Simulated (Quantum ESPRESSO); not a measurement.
**Projected density-of-states run, with input and output: MoS2 (part 3 of 3)**

MoS2 (3 atoms in the cell); Kohn-Sham DFT of a periodic cell, PBEsol, DFT+U, PseudoDojo 0.4.1 SR PBEsol standard, no spin polarisation (Quantum ESPRESSO 7.5); cutoff 1088.45 eV, 5×5×4 k-mesh, Gaussian smearing of 0.05 eV. The structure was built on a prototype by a generator; it need not be a known phase.

Geometry of the input (Å; fractional positions):
```
3.1480  -1.9298  0.0000
3.1480  1.9298  0.0000
-0.0031  0.0000  4.4393
Mo 0.0000  0.0000  0.0000
S  0.6879  0.6879  0.2889
S  0.3121  0.3121  0.7111
```

Log, continued:
```
   -50.8283 -25.5941 -24.6458 -24.4915  -2.4204  -1.3324   4.9121   5.5252
     6.8109   8.0352   8.7139   9.3504   9.4980  12.1465  12.3050  13.7043
    14.4055  17.5963  18.3539  18.9445  19.3210  21.4041  22.6902

          k = 0.4692-0.0000 0.0003 (  4389 PWs)   bands (ev):

   -50.8272 -25.6094 -24.6424 -24.4944  -2.3914  -1.2644   4.8803   6.0613
     6.9938   7.4694   8.3615   8.4461   9.3124  12.1288  12.2343  14.0641
    15.1143  17.5697  18.4186  18.4306  19.2502  21.3194  22.6199

          k = 0.4692-0.0000 0.2083 (  4412 PWs)   bands (ev):

   -50.8277 -25.6096 -24.6423 -24.4958  -2.3739  -1.2754   5.0289   6.2211
     7.0757   7.1592   8.1596   8.2424   9.1388  12.2588  12.4032  14.5373
    14.9178  17.2168  18.6507  19.6969  20.5416  21.1840  21.7853

          k = 0.4692-0.0000-0.4155 (  4422 PWs)   bands (ev):

   -50.8284 -25.6100 -24.6422 -24.4970  -2.3900  -1.1410   4.5254   5.3994
     6.7542   8.0148   8.8168   8.9527   9.5297  12.3300  12.4108  13.6039
    14.0570  17.0291  18.5374  20.4164  21.1477  22.0033  22.3268

          k = 0.4692-0.0000-0.2076 (  4412 PWs)   bands (ev):

   -50.8277 -25.6098 -24.6423 -24.4956  -2.4065  -1.1310   4.4458   5.3117
     6.7156   8.4948   8.6477   9.0168   9.9598  12.0632  12.2762  13.5045
    14.0231  16.8657  17.7948  19.8054  19.8490  22.3799  23.4365

          k = 0.0000-0.7654-0.0000 (  4388 PWs)   bands (ev):

   -50.8265 -25.6083 -24.6540 -24.4929  -1.9977  -1.4913   4.8054   5.8333
     6.8944   6.9713   8.2157   9.5161   9.6439  12.1506  12.1975  13.4029
    14.4371  17.3296  18.4617  18.9521  20.0401  21.8972  22.1176

          k = 0.0000-0.7654 0.2079 (  4403 PWs)   bands (ev):

   -50.8268 -25.6087 -24.6537 -24.4941  -2.1099  -1.3160   4.8995   5.6244
     6.1485   7.9541   8.3936   8.8430   9.5213  12.1658  12.4355  13.6517
    14.9090  17.6248  18.4155  19.3706  19.9034  21.6970  22.7515

          k = 0.0000-0.7654-0.4159 (  4436 PWs)   bands (ev):

   -50.8272 -25.6090 -24.6535 -24.4954  -2.1862  -1.1659   4.6764   5.5803
     6.6658   7.1620   8.5035   9.0448   9.3827  12.2350  12.4559  14.2994
    14.9457  17.4670  18.9192  20.4170  20.7115  20.7381  22.4164

          k = 0.0000-0.7654-0.2079 (  4403 PWs)   bands (ev):

   -50.8268 -25.6086 -24.6538 -24.4941  -2.1075  -1.3143   4.8630   5.6917
     6.1180   7.9829   8.2483   8.9299   9.5872  12.1502  12.3744  13.7232
    14.8683  17.6244  18.4207  19.3584  19.9106  21.6959  22.7509

          k = 0.1173-0.5740 0.0001 (  4397 PWs)   bands (ev):

   -50.8285 -25.5920 -24.6638 -24.4873  -1.8819  -1.7032   5.3115   5.7325
     6.8561   7.7729   8.2594   8.9142   9.1730  11.9694  12.4905  13.6914
    13.9918  17.7899  18.9542  19.2078  19.8325  21.7772  22.7909

          k = 0.1173-0.5740 0.2080 (  4400 PWs)   bands (ev):

   -50.8282 -25.5925 -24.6634 -24.4886  -1.9804  -1.4878   5.0840   5.3086
     6.4254   8.1313   8.7987   8.8647   9.5610  11.8851  12.3742  13.8134
    14.5438  17.7983  18.3738  19.5194  19.9654  21.6062  22.7355

          k = 0.1173-0.5740-0.4158 (  4400 PWs)   bands (ev):

   -50.8279 -25.5930 -24.6632 -24.4899  -1.9695  -1.4142   4.8761   5.2622
     6.4043   7.8536   8.6556   8.8115  10.0169  12.0515  12.3684  14.3849
    14.9788  17.0002  18.9222  19.8646  20.4043  21.3525  22.5728

          k = 0.1173-0.5740-0.2079 (  4402 PWs)   bands (ev):

   -50.8281 -25.5925 -24.6637 -24.4886  -1.8777  -1.6302   5.1763   5.7739
     6.6305   7.2073   8.1962   9.0406   9.9468  12.1122  12.3447  13.8396
    14.3954  17.8288  19.0462  19.7399  19.8924  21.5945  22.1871

     the Fermi energy is    11.0101 ev

!    total energy              =    -184.16062648 Ry
     estimated scf accuracy    <       0.00000005 Ry
     smearing contrib. (-TS)   =      -0.00009568 Ry
     internal energy E=F+TS    =    -184.16053080 Ry

     The total energy is F=E-TS. E is the sum of the following terms:
     one-electron contribution =     -47.79233689 Ry
     hartree contribution      =      35.09566267 Ry
     xc contribution           =     -32.97956735 Ry
     ewald contribution        =    -138.86305912 Ry
     Hubbard energy            =       0.37876990 Ry

     convergence has been achieved in  44 iterations

     Forces acting on atoms (cartesian axes, Ry/au):

     atom    1 type  1   force =    -0.00000001   -0.00000000    0.00000001
     atom    2 type  2   force =    -0.04181971   -0.00254459   -0.03296525
     atom    3 type  2   force =     0.04181972    0.00254459    0.03296524

     Total force =     0.075393     Total SCF correction =     0.000063

=------------------------------------------------------------------------------=
   JOB DONE.
=------------------------------------------------------------------------------=
```

File nscf.out:
```
This program is part of the open-source Quantum ESPRESSO suite
     for quantum simulation of materials; please cite
         "P. Giannozzi et al., J. Phys.:Condens. Matter 21 395502 (2009);
         "P. Giannozzi et al., J. Phys.:Condens. Matter 29 465901 (2017);
         "P. Giannozzi et al., J. Chem. Phys. 152 154105 (2020);
          URL
     in publications or presentations arising from this work. More details at

     Atomic positions and unit cell read from directory:
     ./tmp/pwscf.save/

     [opt_tetra]  Optimized tetrahedron method is used.

     G-vector sticks info
     --------------------
     sticks:   dense  smooth     PW     G-vecs:    dense   smooth      PW
     Sum        1097    1097    329                35167    35167    5777

     Using Slab Decomposition

     bravais-lattice index     =            0
     lattice parameter (alat)  =       6.9776  a.u.
     unit-cell volume          =     363.9871 (a.u.)^3
     number of atoms/cell      =            3
     number of atomic types    =            2
     number of electrons       =        26.00
     number of Kohn-Sham states=           23
     kinetic-energy cutoff     =      80.0000  Ry
     charge density cutoff     =     320.0000  Ry
     Exchange-correlation= PBESOL
                           (   1   4  10   8   0   0   0)
     Hubbard projectors: ortho-atomic
     Hubbard parameters of DFT+U (Dudarev formulation) in eV:
     U(Mo-4d) =  6.0000

     Internal variables: lda_plus_u =T, lda_plus_u_kind = 0

     Internal variables: orbital_resolved =F, hub_pot_fix =F, apply_U = F

     celldm(1)=   6.977650  celldm(2)=   0.000000  celldm(3)=   0.000000
     celldm(4)=   0.000000  celldm(5)=   0.000000  celldm(6)=   0.000000

     crystal axes: (cart. coord. in units of alat)
               a(1) = (   0.852557  -0.522634   0.000000 )
               a(2) = (   0.852557   0.522634   0.000000 )
               a(3) = (  -0.000839   0.000000   1.202284 )

     reciprocal axes: (cart. coord. in units 2 pi/alat)
               b(1) = (  0.586471 -0.956692  0.000409 )
               b(2) = (  0.586471  0.956692  0.000409 )
               b(3) = ( -0.000000  0.000000  0.831750 )

     PseudoPot. # 1 for Mo read from file:
     Mo.upf
     Pseudo is Norm-conserving + core correction, Zval = 14.0
     Generated using ONCVPSP code by D. R. Hamann
     Using radial grid of 1640 points,  6 beta functions with:
                l(1) =   0
                l(2) =   0
                l(3) =   1
                l(4) =   1
                l(5) =   2
                l(6) =   2

     PseudoPot. # 2 for S  read from file:
     S.upf
     Pseudo is Norm-conserving + core correction, Zval =  6.0
     Generated using ONCVPSP code by D. R. Hamann
     Using radial grid of 1146 points,  6 beta functions with:
                l(1) =   0
                l(2) =   0
                l(3) =   1
                l(4) =   1
                l(5) =   2
                l(6) =   2

     atomic species   valence    mass     pseudopotential
     Mo               14.00    95.95000     Mo( 1.00)
     S                 6.00    32.06000     S ( 1.00)

     No symmetry found

   Cartesian axes

     site n.     atom                  positions (alat units)
         1        Mo     tau(   1) = (   0.0000000   0.0000000   0.0000000  )
         2        S      tau(   2) = (   1.1727053   0.0000000   0.3473399  )
         3        S      tau(   3) = (   0.5315692   0.0000000   0.8549442  )

     number of k points=   196 (tetrahedron method)

     Number of k-points >= 100: set verbosity='high' to print them.

     Dense  grid:    35167 G-vectors     FFT dimensions: (  40,  40,  48)

     The potential is recalculated from file :
     ./tmp/pwscf.save/charge-density

     STARTING HUBBARD OCCUPATIONS:

     =================== HUBBARD OCCUPATIONS ===================
     ------------------------ ATOM    1 ------------------------
     Tr[ns(  1)] =   4.78151
     eigenvalues:
       0.193  0.268  0.398  0.553  0.979
     eigenvectors (columns):
      -0.350 -0.705  0.159  0.013  0.595
      -0.106 -0.359  0.081 -0.781 -0.493
       0.647 -0.101  0.754  0.000  0.059
       0.131  0.432 -0.104 -0.624  0.630
       0.656 -0.420 -0.624  0.005  0.054
     occupation matrix ns (before diag.):
       0.514 -0.213  0.058  0.266  0.027
      -0.213  0.615 -0.008 -0.081 -0.022
       0.058 -0.008  0.313  0.010 -0.091
       0.266 -0.081  0.010  0.661  0.025
       0.027 -0.022 -0.091  0.025  0.288

     Number of occupied Hubbard levels =    4.7815

     Atomic wfc used for Hubbard projectors are orthogonalized

     Starting wfcs are   18 randomized atomic wfcs +    5 random wfcs

     Band Structure Calculation
     Davidson diagonalization with overlap

     ethr =  3.85E-11,  avg # of iterations = 45.2

     End of band structure calculation

     Number of k-points >= 100: set verbosity='high' to print the bands.

     the Fermi energy is    11.0279 ev
     (compare with:    11.0101 eV, computed in scf)

=------------------------------------------------------------------------------=
   JOB DONE.
=------------------------------------------------------------------------------=
```

File projwfc.out:
```
This program is part of the open-source Quantum ESPRESSO suite
     for quantum simulation of materials; please cite
         "P. Giannozzi et al., J. Phys.:Condens. Matter 21 395502 (2009);
         "P. Giannozzi et al., J. Phys.:Condens. Matter 29 465901 (2017);
         "P. Giannozzi et al., J. Chem. Phys. 152 154105 (2020);
          URL
     in publications or presentations arising from this work. More details at

     ./tmp/pwscf.save/

     IMPORTANT: XC functional enforced from input :
     Exchange-correlation= PBESOL
                           (   1   4  10   8   0   0   0)
     Any further DFT definition will be discarded
     Please, verify this is what you really want

     G-vector sticks info
     --------------------
     sticks:   dense  smooth     PW     G-vecs:    dense   smooth      PW
     Sum        1097    1097    329                35167    35167    5777

     Using Slab Decomposition

     Optimized tetrahedron method (read from file)
     [opt_tetra]  Optimized tetrahedron method is used.

     Calling projwave ....

  Problem Sizes
  natomwfc =           18
  nbnd     =           23
  nkstot   =          196
  npwx     =         4437
  nkb      =           54

     Atomic states used for projection
     (read from pseudopotential files):

     state #   1: atom   1 (Mo ), wfc  1 (l=0 m= 1)
     state #   2: atom   1 (Mo ), wfc  2 (l=1 m= 1)
     state #   3: atom   1 (Mo ), wfc  2 (l=1 m= 2)
     state #   4: atom   1 (Mo ), wfc  2 (l=1 m= 3)
     state #   5: atom   1 (Mo ), wfc  3 (l=2 m= 1)
     state #   6: atom   1 (Mo ), wfc  3 (l=2 m= 2)
     state #   7: atom   1 (Mo ), wfc  3 (l=2 m= 3)
     state #   8: atom   1 (Mo ), wfc  3 (l=2 m= 4)
     state #   9: atom   1 (Mo ), wfc  3 (l=2 m= 5)
     state #  10: atom   1 (Mo ), wfc  4 (l=0 m= 1)
     state #  11: atom   2 (S  ), wfc  1 (l=0 m= 1)
     state #  12: atom   2 (S  ), wfc  2 (l=1 m= 1)
     state #  13: atom   2 (S  ), wfc  2 (l=1 m= 2)
     state #  14: atom   2 (S  ), wfc  2 (l=1 m= 3)
     state #  15: atom   3 (S  ), wfc  1 (l=0 m= 1)
     state #  16: atom   3 (S  ), wfc  2 (l=1 m= 1)
     state #  17: atom   3 (S  ), wfc  2 (l=1 m= 2)
     state #  18: atom   3 (S  ), wfc  2 (l=1 m= 3)

[... projections at each k point ...]
Lowdin Charges:

     Atom #   1: total charge =  13.3183, s =  2.5655,
     Atom #   1: total charge =  13.3183, p =  5.9945, pz=  1.9987, px=  1.9974, py=  1.9984,
     Atom #   1: total charge =  13.3183, d =  4.7583, dz2=  1.0186, dxz=  1.2274, dyz=  0.6167, dx2-y2=  1.3174, dxy=  0.5783,
     Atom #   2: total charge =   6.2518, s =  1.7880,
     Atom #   2: total charge =   6.2518, p =  4.4638, pz=  1.4922, px=  1.5046, py=  1.4670,
     Atom #   2: total charge =   6.2518, d =  0.0000, dz2=  0.0000, dxz=  0.0000, dyz=  0.0000, dx2-y2=  0.0000, dxy=  0.0000,
     Atom #   3: total charge =   6.2518, s =  1.7880,
     Atom #   3: total charge =   6.2518, p =  4.4638, pz=  1.4922, px=  1.5046, py=  1.4670,
     Atom #   3: total charge =   6.2518, d =  0.0000, dz2=  0.0000, dxz=  0.0000, dyz=  0.0000, dx2-y2=  0.0000, dxy=  0.0000,
     Spilling Parameter:   0.0069

=------------------------------------------------------------------------------=
   JOB DONE.
=------------------------------------------------------------------------------=
```

File occup.txt:
```
 0.0000 -0.0009  0.0001  0.0000  0.0000
-0.0009  0.9817 -0.1293  0.0263 -0.0225
 0.0001 -0.1293  0.0170 -0.0035  0.0030
 0.0000  0.0263 -0.0035  0.0007 -0.0006
 0.0000 -0.0225  0.0030 -0.0006  0.0005
 0.0000  0.0000  0.0000  0.0000  0.0000
 0.0000  0.0000  0.0000  0.0000  0.0000
 0.0000  0.0000  0.0000  0.0000  0.0000
 0.0000  0.0000  0.0000  0.0000  0.0000
 0.0000  0.0000  0.0000  0.0000  0.0000
 0.0000  0.0000  0.0000  0.0000  0.0000
 0.0000  0.0000  0.0000  0.0000  0.0000
 0.0000  0.0000  0.0000  0.0000  0.0000
 0.0000  0.0000  0.0000  0.0000  0.0000
 0.0000  0.0000  0.0000  0.0000  0.0000
```

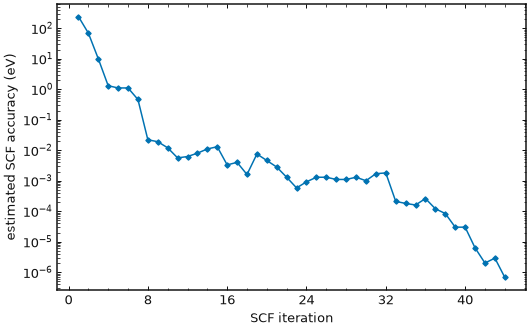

Figure 1. Convergence of the self-consistent field: estimated SCF accuracy against the iteration. The field takes 44 iterations in all.

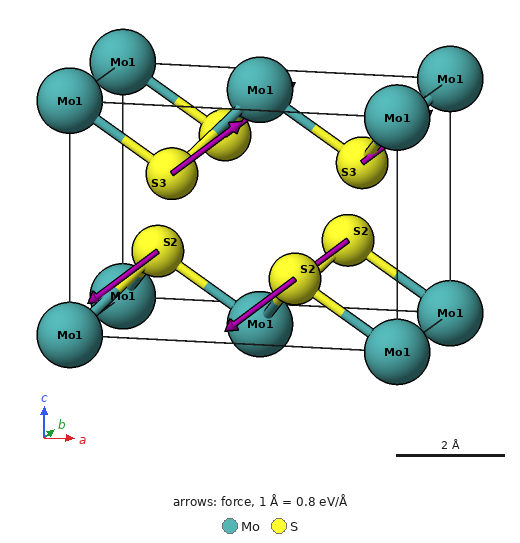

Figure 2. Forces on the atoms as pink arrows (ball-and-stick view of the cell 2 times as large as that of the calculation, set on its symmetry axes, seen slightly off an axis; atoms are numbered from 1 in the order of the input). The largest act on S2, S3 (1.37 eV/Å). The geometry is not a stationary point of this energy.

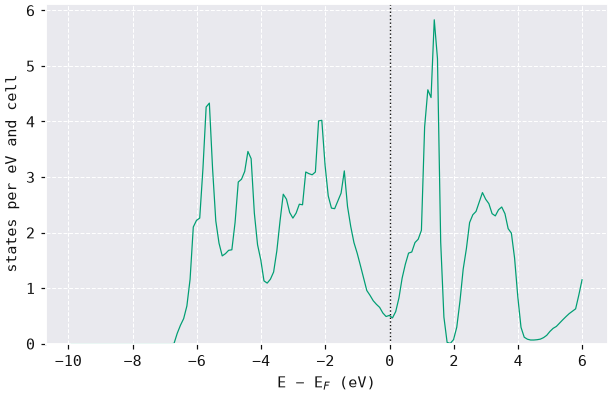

Figure 3. Density of states from the levels on the mesh of the run, whose fine structure reflects that mesh, with energies from the Fermi level of the run. At the top of the window the curve may fall because the computed bands end.

Results in brief:

| quantity | value |
| --- | --- |
| outcome | converged |
| space group (tolerance 0.01 Å) | C2/m (12) |
| electrons treated | 26 |
| free energy | −2505.6330 eV |
| Fermi energy | 11.010 eV |
| gap on the k-point mesh | none (metallic) |
| largest force (length of the vector) | 1.371 eV/Å |
| wall time | 9.3 min |
| peak memory | 0.41 GiB |

Points of doubt noted for this run: coarse mesh.

Hardware used: one thread of Arm Neoverse V1. The host was shared with other jobs.
